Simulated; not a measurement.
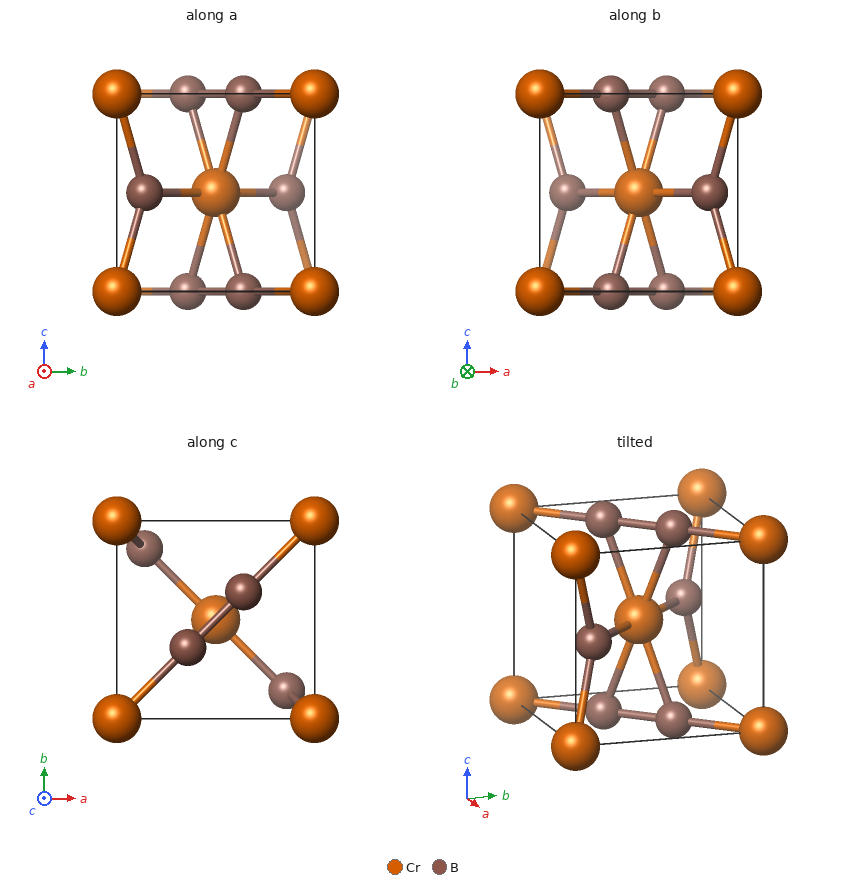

A ball-and-stick rendering, viewed along the a axis, along the b axis, along the c axis and slightly off an axis. The wireframe shows the conventional unit cell.

Lattice parameters: a = 3.983 Å, b = 3.983 Å, c = 3.980 Å, α = 90.00°, β = 90.00°, γ = 90.00°.

Express the structure as a table of Wyckoff sites, with free fractional coordinates to two decimals.

Space group P4_2/mnm (No. 136).
```json
{"atom": "Cr", "site": "2a", "x": "0.00", "y": "0.00", "z": "0.00"}
{"atom": "B", "site": "4f", "x": "0.36", "y": "0.36", "z": "0.00"}
```

Provenance: a random cell made by a generator, so it need not be a real form of the compound. Atoms and cell were optimised with DFT PBE, scalar-relativistic, plane waves, PAW.

Cost: the PBE cell relaxation behind this (6 atoms in its input) took 3.4 min of wall time on one thread of Intel Xeon at 2.7 GHz, with a peak memory of 0.78 GiB. The host was shared with other jobs. The program was a development build.
